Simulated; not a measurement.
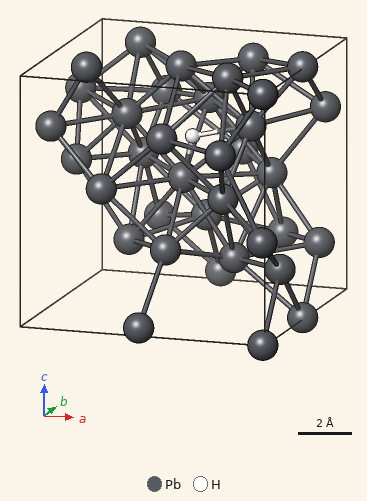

Starting frame of a dynamics run of Pb with an interstitial H (33 atoms in the cell). It starts from the last geometry of an earlier run, with fresh velocities. A ball-and-stick model of the simulation cell, seen slightly off an axis. Bonds to atoms that aren't drawn are left out.

These are results of DFT PBE-D3(BJ), scalar-relativistic, plane waves, PAW, not measurements.

Input file:
```yaml
accuracy: low
crystal:
  lattice:
    - [9.9, 0.0, 0.0]
    - [0.0, 9.9, 0.0]
    - [0.0, 0.0, 9.9]
  atoms:
    - { symbol: Pb, position: [0.48509276, -0.00205083, 0.03333122] }
    - { symbol: Pb, position: [0.75927787, 0.26557533, -0.01070628] }
    - { symbol: Pb, position: [0.74288696, -0.01293939, 0.20941156] }
    - { symbol: Pb, position: [-0.01306375, 0.01511716, -0.00138871] }
    - { symbol: Pb, position: [0.18731454, 0.2488554, -0.00737201] }
    - { symbol: Pb, position: [0.48998257, 0.50149711, -0.03684166] }
    - { symbol: Pb, position: [0.70805772, 0.7290152, -0.04155309] }
    - { symbol: Pb, position: [0.24725901, -0.03674528, 0.24538483] }
    - { symbol: Pb, position: [0.50923222, 0.25256698, 0.28797551] }
    - { symbol: Pb, position: [0.69947934, 0.5215561, 0.21058689] }
    - { symbol: Pb, position: [0.58342217, -0.02563069, 0.5321704] }
    - { symbol: Pb, position: [0.73243033, 0.28750518, 0.49942473] }
    - { symbol: Pb, position: [0.81525764, 0.00727446, 0.74249759] }
    - { symbol: Pb, position: [-0.01416454, 0.50388304, -0.00274329] }
    - { symbol: Pb, position: [0.24234238, 0.743505, -0.01636939] }
    - { symbol: Pb, position: [-0.0346899, 0.28902878, 0.23695897] }
    - { symbol: Pb, position: [0.26089495, 0.54950272, 0.24376681] }
    - { symbol: Pb, position: [0.50361128, 0.76920912, 0.31004747] }
    - { symbol: Pb, position: [-0.01512349, 0.00995285, 0.40792701] }
    - { symbol: Pb, position: [0.25229539, 0.23690674, 0.51529302] }
    - { symbol: Pb, position: [0.49386424, 0.51474433, 0.51669696] }
    - { symbol: Pb, position: [0.7729117, 0.76341898, 0.49979769] }
    - { symbol: Pb, position: [0.27069453, -0.02740367, 0.74053602] }
    - { symbol: Pb, position: [0.5201491, 0.17426351, 0.74889315] }
    - { symbol: Pb, position: [0.77559146, 0.50042939, 0.74613454] }
    - { symbol: Pb, position: [-0.01928709, 0.72113352, 0.24723869] }
    - { symbol: Pb, position: [0.04963869, 0.53861572, 0.55005318] }
    - { symbol: Pb, position: [0.24539016, 0.77031158, 0.53755041] }
    - { symbol: Pb, position: [0.02627327, 0.2963647, 0.73472802] }
    - { symbol: Pb, position: [0.26904598, 0.50046137, 0.75730383] }
    - { symbol: Pb, position: [0.51064203, 0.78113165, 0.77568685] }
    - { symbol: Pb, position: [-0.00136524, 0.7427684, 0.78446437] }
    - { symbol: H, position: [0.53508669, 0.50729924, 0.68626269] }
basis:
  ecutwfc: 420.0
kpoints:
  mp_grid: { grid: [1, 1, 1] }
hamiltonian:
  xc: pbe
  dispersion: d3bj
scf:
  occupations: { method: fermi_dirac, width: 0.15 }
  lower_state_search: "off"
md:
  timestep: 0.5
  n_steps: 300
  ensemble: nve
  temperature: 2100.0
  initial_velocities: maxwell_boltzmann
  seed: 818267
```

Launched with:
```bash
dft run input.yaml --threads 4 --pin off --max-ram 10240MiB --backend cpu --events-out ev --progress --plain --runs-dir out
```

What does the trajectory do?

Answer. The mean temperature in the second half is 1809 K (standard deviation 92 K). The potential energy still changes at the end, so equilibrium isn't shown. The potential energy in the second half lies on average 36.5 meV per atom above the first frame. Root-mean-square distances from the starting positions over the second half, with the common drift of all atoms taken out: H 0.79 Å, Pb 0.49 Å. The run lasts only 150 fs, too short to tell vibration from diffusion.

Along the run (each row but the first and the last is the mean over the interval that it begins):

```csv
time (fs),potential energy (meV/atom),T (K)
0.0,0.0,2100
25.0,19.1,1947
50.0,43.0,1756
75.0,50.7,1695
100.0,33.6,1832
125.0,25.2,1899
150.0,29.0,1869
```

The paths of the atoms:

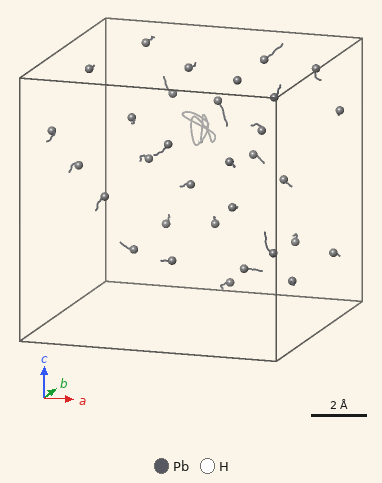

Limits of the set-up: the program's low-accuracy preset was used.

Cost: 14 min on 4 threads of AMD EPYC 7R13 Processor (Zen 3), with other jobs on the host, peak memory 1.3 GiB.
